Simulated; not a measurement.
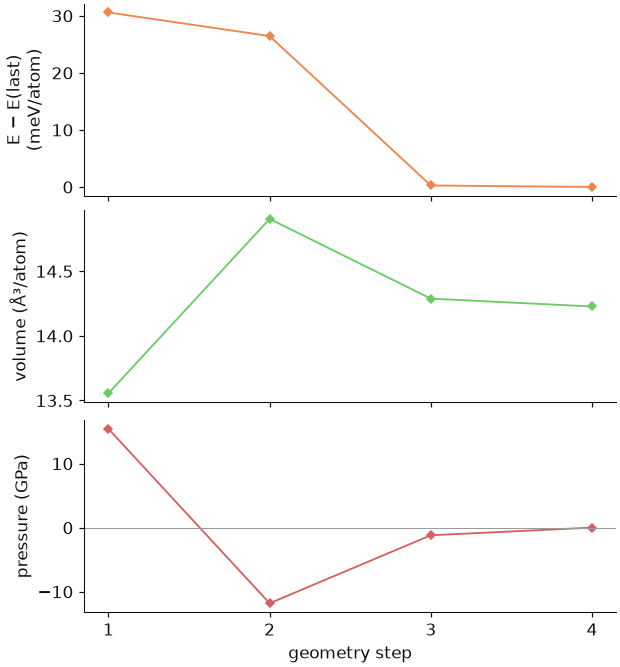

History of a geometry optimisation. Ru (Pm-3n, 8 atoms in the cell); the program, DFT, PBE, plane waves (420 eV) with PAW, scalar-relativistic; 6×6×6 k-mesh, Fermi–Dirac smearing of 0.1 eV. Atoms and cell relax. A closing SCF on a freshly chosen basis isn't drawn.

The optimisation met its thresholds at geometry 4, counting the start as the first. The energy fell by about 31 meV/atom from the first step to the last. All forces vanish by symmetry, so only the cell moves. The volume grows from 13.6 to 14.2 Å³ per atom (+5 %), overshooting to 14.9 at step 2, as the pressure goes from 15 GPa to about 0 GPa.

The PBE relaxation behind this (8 atoms in its input) took 36 s of wall time on 2 threads (processor not recorded). The program was a development build.
